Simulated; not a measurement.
# What a change does: band-structure calculation on TiO2

System: TiO2 (I4₁/amd, 6 atoms in the cell).
Method of the first run: DFT, r2SCAN, plane waves, PAW, no spin polarisation.

The structure was built on a prototype by a generator. The geometry comes from this level: r2SCAN (a point of a series of strains). Text and figures count atoms from 1; the logs count them from 0 in places.

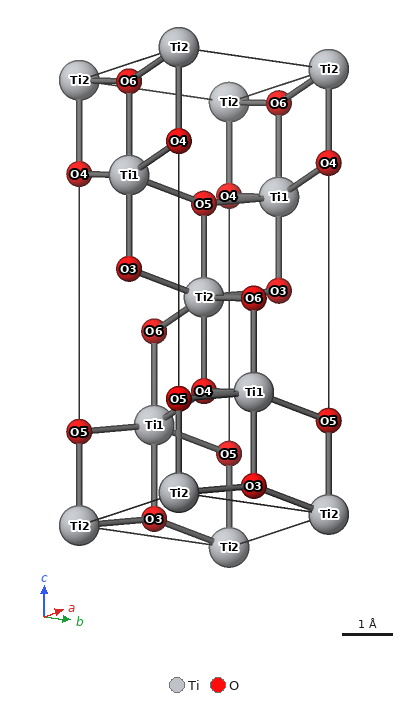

**Figure 1.** The input geometry (ball-and-stick view of the cell 2 times as large as that of the calculation, set on its symmetry axes, seen at an oblique angle; atoms are numbered from 1 in the order of the input).

**The input, the first run**
```yaml
crystal:
  lattice:
    - [-1.8322318463, 1.8322318463, 4.6479640318]
    - [1.8322318463, -1.8322318463, 4.6479640318]
    - [1.8322318463, 1.8322318463, -4.6479640318]
  atoms:
    - { symbol: Ti, position: [0.75, 0.25, 0.5] }
    - { symbol: Ti, position: [0.0, 0.0, 0.0] }
    - { symbol: O, position: [0.5394695301, 0.0394695301, 0.5] }
    - { symbol: O, position: [0.7894695301, 0.7894695301, 0.0] }
    - { symbol: O, position: [0.2105304699, 0.2105304699, 0.0] }
    - { symbol: O, position: [0.9605304699, 0.4605304699, 0.5] }
kpoints:
  mp_grid: { grid: [10, 10, 10] }
  band_path:
    path:
      - [0.0, 0.0, 0.0]
      - [0.0, 0.0, 0.5]
      - [0.25, 0.25, 0.25]
      - [0.0, 0.5, 0.0]
      - [0.5, 0.5, -0.5]
      - [0.2888485976, 0.7111514024, -0.2888485976]
      - [-0.2888485976, 0.2888485976, 0.2888485976]
      - [-0.0776971953, 0.0776971953, 0.5]
      - [0.5, 0.5, -0.0776971953]
      - [0.3, 0.3, -0.3]
      - [-0.005208, 0.0, 0.447917]
    npoints: 1
hamiltonian:
  xc: r2scan
scf:
  occupations: { method: fixed }
  n_extra_bands: 5
output:
  forces: true
  stress: true
  eigenvalues: true
```

Launched with:
```bash
dft run input.yaml --threads 2 --pin off --max-ram 20275MiB --backend cpu --events-out ev --progress --plain --runs-dir out
```

Hardware: 2 threads of AMD EPYC (Zen 3), 144 GiB of memory available, shared host.

**Output, shortened to warnings, some set-up lines, iterations and results (the first run)**
```
Basis set: ecut = 500 eV, 1605 PW (Γ), FFT grids on a1+a3, a2+a3, a3, exchange–correlation on 108×108×160 points (64 copies of the dense FFT grid, shifted against one another)
Symmetry: 16 space group operations
k-points: 102 of 1000
Initial density: superposition of atomic densities (neutral atoms: chi_scale 0, normalization atom), corrected by the library's trained network
[...]
SCF iter   1: F=—  HF=-7292.214238 eV  |F-HF|=—  |Δ(HF+E_count)|=         —  Δρ=2.78e-2  dr2=5.38e-1  dr2_τ=4.73e-1  ethr=1.77e-3  ⟨swp⟩=4.3  Hψ=11177  notcnv=0  defer=145
SCF iter   2: F=—  HF=-7292.381760 eV  |F-HF|=—  |Δ(HF+E_count)|=   1.68e-1  Δρ=3.21e-2  dr2=5.71e-1  dr2_τ=7.88e-2  ethr=1.12e-3  ⟨swp⟩=3.0  Hψ=6624  notcnv=0  defer=252
SCF iter   3: F=—  HF=-7292.263245 eV  |F-HF|=—  |Δ(HF+E_count)|=   1.19e-1  Δρ=4.39e-3  dr2=5.52e-3  dr2_τ=6.47e-4  ethr=1.12e-3  ⟨swp⟩=2.1  Hψ=4479  notcnv=0  defer=140
SCF iter   4: F=—  HF=-7292.264571 eV  |F-HF|=—  |Δ(HF+E_count)|=   1.33e-3  Δρ=1.41e-3  dr2=1.04e-3  dr2_τ=1.31e-4  ethr=1.15e-5  ⟨swp⟩=2.2  Hψ=4660  notcnv=0  defer=301
SCF iter   5: F=—  HF=-7292.264434 eV  |F-HF|=—  |Δ(HF+E_count)|=   1.37e-4  Δρ=2.74e-4  dr2=2.66e-5  dr2_τ=2.64e-6  ethr=2.16e-6  ⟨swp⟩=2.0  Hψ=4342  notcnv=0  defer=242
SCF iter   6: F=—  HF=-7292.264435 eV  |F-HF|=—  |Δ(HF+E_count)|=   7.59e-7  Δρ=2.89e-5  dr2=1.16e-7  dr2_τ=6.09e-8  ethr=5.54e-8  ⟨swp⟩=2.1  Hψ=4759  notcnv=0  defer=119
SCF iter   7: F=-7292.264435 eV  HF=-7292.264435 eV  |F-HF|=5.68e-8  |Δ(HF+E_count)|=   1.61e-7  Δρ=1.05e-5  dr2=7.85e-8  dr2_τ=2.50e-9  ethr=2.08e-10  ⟨swp⟩=10.3  Hψ=13347  …
SCF 1 converged in 7 iterations: F = -7292.264435 eV  dr2 = 7.85e-8
NSCF: frozen V_eff on 11 k-points
SCF converged after 7 iterations
Free energy (F): -7292.264435 eV
Harris-Foulkes:  -7292.264435 eV  (|F-HF|=5.68e-8)
Internal energy: -7292.264435 eV  (E = F + TS)
E sigma→0 (E₀):  -7292.264435 eV
Fermi energy:    8.210356 eV
--- Per-component energies (eV) ---
  E_band       = -448.530414
  E_kinetic    = 1266.116421
  E_local      = -3409.841439  (includes V_loc(G=0)·N_el)
  E_nonlocal   = 193.189361
  E_hartree    = 1327.902690
  E_xc         = -485.914725
  E_vxc        = -697.687628  (∫ρ·V_xc dr)
  E_paw        = -2750.243936  (= ΣΔE_a)
  E_vpaw       = -501.906902  (= ΣTr[D̂ρ^β])
  E_aug_tail   = 0.004415  (compensation charges beyond the density's cutoff)
  E_vtau       = 45.794693  (kinetic-family band-sum trace: ∫τ·v_τ [+ j·A + Jᵃ·Aᵃ] dr)
  E_ewald      = -3432.842544
  E_core_change = -0.634678  (= ΣΔE_core)
  E_smearing   = -0.000000  (= −TS)
  E_closure    = -0.000000  (closes the sum)
  Σ components = -7292.264435   (vs F -7292.264435, Δ=0.00e0)
--- Forces (eV/Å), atoms counted from 1 ---
  atom   1  Ti    -0.00000000     0.00000000     0.00000000
  atom   2  Ti     0.00000000     0.00000000     0.00000000
  atom   3  O      0.00000000    -0.00000000    -0.00004978
  atom   4  O      0.00000000     0.00000000    -0.00004978
  atom   5  O     -0.00000000    -0.00000000     0.00004978
  atom   6  O     -0.00000000    -0.00000000     0.00004978
  max |Σ_I F_I| component: 4.55e-18 eV/Å
--- Stress (GPa, compression-positive) ---
       25.681079       0.000000       0.000000
        0.000000      25.681079      -0.000000
        0.000000       0.000000      18.265699
  P = ⅓ Tr σ = 23.2093 GPa (232.093 kbar)
```

For the second run the input was changed thus:
```diff
-  xc: r2scan
+  xc: pbe
-  occupations: { method: fixed }
+  occupations: { method: fermi_dirac, width: 0.02 }
```

How does the second run compare with the first run?

The total energies belong to different methods, so their difference says nothing on which is more stable or more accurate. The gap on the mesh goes from 2.67 to 2.26 eV. The pressure goes from 23.21 to 27.66 GPa. The largest force goes from 0.000 to 0.090 eV/Å. The functional changes from r2SCAN to PBE. The SCF takes 6 iterations against 7. The default cutoff goes from 500 to 420 eV with the change. The plane waves at Γ go from 1605 to 1211. On the same kind of shared host the second run took about 0.4 times as long.

**Output, shortened to warnings, some set-up lines, iterations and results (the second run)**
```
Basis set: ecut = 420 eV, 1211 PW (Γ), FFT grids on a1+a3, a2+a3, a3, exchange–correlation on 50×50×72 points (8 copies of the dense FFT grid, shifted against one another)
Symmetry: 16 space group operations
k-points: 102 of 1000
Initial density: superposition of atomic densities (neutral atoms: chi_scale 0, normalization atom), corrected by the library's trained network
[...]
SCF iter   1: F=—  HF=-7276.919734 eV  |F-HF|=—  |Δ(HF+E_count)|=         —  Δρ=4.91e-3  dr2=9.81e-3  ethr=1.77e-3  ⟨swp⟩=5.6  Hψ=12431  notcnv=0
SCF iter   2: F=—  HF=-7276.921926 eV  |F-HF|=—  |Δ(HF+E_count)|=   2.19e-3  Δρ=5.08e-3  dr2=1.40e-2  ethr=2.04e-5  ⟨swp⟩=2.5  Hψ=6147  notcnv=0  defer=102
SCF iter   3: F=—  HF=-7276.919421 eV  |F-HF|=—  |Δ(HF+E_count)|=   2.50e-3  Δρ=1.32e-3  dr2=3.97e-4  ethr=2.04e-5  ⟨swp⟩=2.2  Hψ=4813  notcnv=0  defer=102
SCF iter   4: F=—  HF=-7276.919704 eV  |F-HF|=—  |Δ(HF+E_count)|=   2.84e-4  Δρ=2.14e-4  dr2=7.57e-6  ethr=8.27e-7  ⟨swp⟩=2.0  Hψ=4039  notcnv=0  defer=102
SCF iter   5: F=—  HF=-7276.919822 eV  |F-HF|=—  |Δ(HF+E_count)|=   1.18e-4  Δρ=2.87e-5  dr2=1.38e-7  ethr=1.58e-8  ⟨swp⟩=2.0  Hψ=5123  notcnv=0  defer=102
SCF iter   6: F=-7276.919822 eV  HF=-7276.919822 eV  |F-HF|=3.52e-9  |Δ(HF+E_count)|=   2.84e-7  Δρ=3.89e-6  dr2=6.00e-9  ethr=2.08e-10  ⟨swp⟩=7.7  Hψ=11957  notcnv=0
SCF 1 converged in 6 iterations: F = -7276.919822 eV  dr2 = 6.00e-9
NSCF: frozen V_eff on 11 k-points
SCF converged after 6 iterations
Free energy (F): -7276.919822 eV
Harris-Foulkes:  -7276.919822 eV  (|F-HF|=3.52e-9)
Internal energy: -7276.919822 eV  (E = F + TS)
E sigma→0 (E₀):  -7276.919822 eV
Fermi energy:    9.731636 eV
--- Per-component energies (eV) ---
  E_band       = -398.074415
  E_kinetic    = 1262.181976
  E_local      = -3416.352341  (includes V_loc(G=0)·N_el)
  E_nonlocal   = 197.681867
  E_hartree    = 1333.105441
  E_xc         = -496.032647
  E_vxc        = -628.515253  (∫ρ·V_xc dr)
  E_paw        = -2724.671801  (= ΣΔE_a)
  E_vpaw       = -479.296629  (= ΣTr[D̂ρ^β])
  E_aug_tail   = 0.010226  (compensation charges beyond the density's cutoff)
  E_ewald      = -3432.842544
  E_smearing   = -0.000000  (= −TS)
  E_closure    = 0.000000  (closes the sum)
  Σ components = -7276.919822   (vs F -7276.919822, Δ=0.00e0)
--- Forces (eV/Å), atoms counted from 1 ---
  atom   1  Ti    -0.00000000     0.00000000     0.00000000
  atom   2  Ti    -0.00000000     0.00000000     0.00000000
  atom   3  O      0.00000000     0.00000000    -0.08977308
  atom   4  O     -0.00000000     0.00000000    -0.08977308
  atom   5  O      0.00000000     0.00000000     0.08977308
  atom   6  O     -0.00000000    -0.00000000     0.08977308
  max |Σ_I F_I| component: 4.16e-17 eV/Å
--- Stress (GPa, compression-positive) ---
       29.971267       0.000000      -0.000000
        0.000000      29.971267       0.000000
        0.000000      -0.000000      23.043556
  P = ⅓ Tr σ = 27.6620 GPa (276.620 kbar)
```

**The two runs side by side**

```csv
quantity,the first run,the second run
outcome,converged,converged
free energy per atom (eV),−1215.3774,−1212.8200
gap on the mesh (eV),2.67,2.26
pressure (GPa),23.21,27.66
largest force (eV/Å),0.000,0.090
SCF iterations,7,6
irreducible k-points,102,102
plane waves at Γ,1605,1211
wall time (shared host),9 s,3.6 s
```

For the first run: The cell is under a pressure of 23 GPa at this level, so it is not at its volume of zero pressure. For the second run: The cell is under a pressure of 28 GPa at this level, so it is not at its volume of zero pressure.
